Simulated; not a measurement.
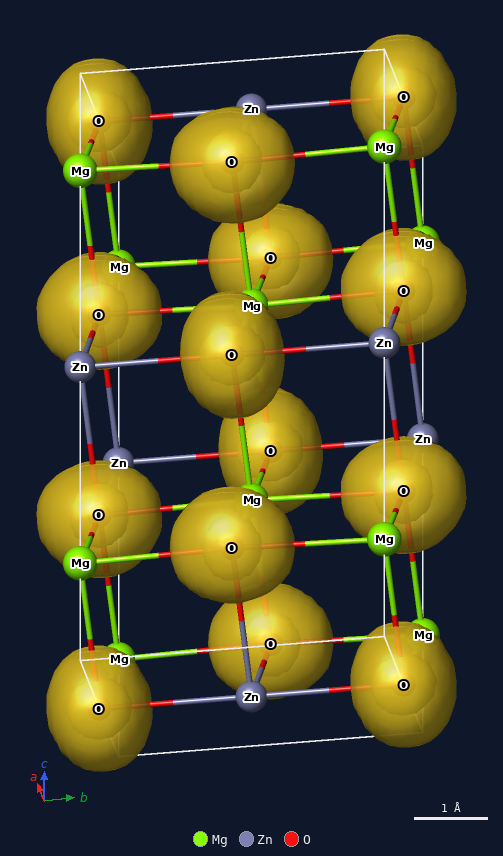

Figure. Mg$_{2}$ZnO$_{3}$. Isosurface of the electron localisation function at 0.75 (yellow), seen at an oblique angle. Core shells and regions of very low density are left out. Sticks mark near contacts.

Space group Immm; a structure generated by program, which may or may not match a known phase.

Theory: DFT PBE, scalar-relativistic, plane waves, PAW.

Core electrons are frozen (PAW), and the valence fields are smoothed inside the atomic spheres.

The calculation's input:

```
crystal:
  lattice:
    - [-1.5151110911, 2.1386649849, 4.5369383115]
    - [1.5151110911, -2.1386649849, 4.5369383115]
    - [1.5151110911, 2.1386649849, -4.5369383115]
  atoms:
    - { symbol: Mg, position: [0.1655942828, 0.1655942828, 0.0] }
    - { symbol: Mg, position: [0.8344057172, 0.8344057172, 0.0] }
    - { symbol: Zn, position: [0.5, 0.5, 0.0] }
    - { symbol: O, position: [0.0, 0.5, 0.5] }
    - { symbol: O, position: [0.6710688506, 0.1710688506, 0.5] }
    - { symbol: O, position: [0.3289311494, 0.8289311494, 0.5] }
basis:
  ecutwfc: 420
kpoints:
  mp_grid: { grid: [10, 10, 10] }
hamiltonian:
  xc: pbe
scf:
  occupations: { method: fixed }
output:
  forces: true
  stress: true
  eigenvalues: true
  write_density: true
  write_potential: true
  elf: true
  volumetric_format: npy
relax:
  adjacent_minimum: "off"
  f_tol: 0.001
  max_steps: 60
  cell: { stress_tol: 0.01 }
```

Command:

```sh
dft run input.yaml --threads 1 --pin off --max-ram 2560MiB --backend cpu --events-out ev --progress --plain --runs-dir out
```

Below, planes, directions and counts refer to the conventional cell (a = 3.03 Å, b = 4.28 Å, c = 9.08 Å, α = 90.00°, β = 90.00°, γ = 90.00°).

The fields are those of the run's last geometry, not of the input's.

### What do the ELF domains correspond to?

The ELF exceeds this value in six regions wrapped around O (the valence shell of each), counted in one cell of 12 atoms. Regions shared between cells count once. Profiles from the grid: Mg–O (2.12 Å): the ELF peaks at about 0.85 in the valence shell of O, 0.6 Å from its nucleus, and is about 0.30 at the midpoint; a closed-shell, largely ionic contact. Zn–O (2.14 Å): the ELF peaks at about 0.80 in the valence shell of O, 0.6 Å from its nucleus, and is about 0.20 at the midpoint; no shared electron pair shows on this line.

Timing: the PBE cell relaxation behind this (6 atoms in its input) took 52 s of wall time on one thread of Intel Xeon 6975P-C (Granite Rapids), with a peak memory of 0.59 GiB. The host was shared, and the program was a development build.
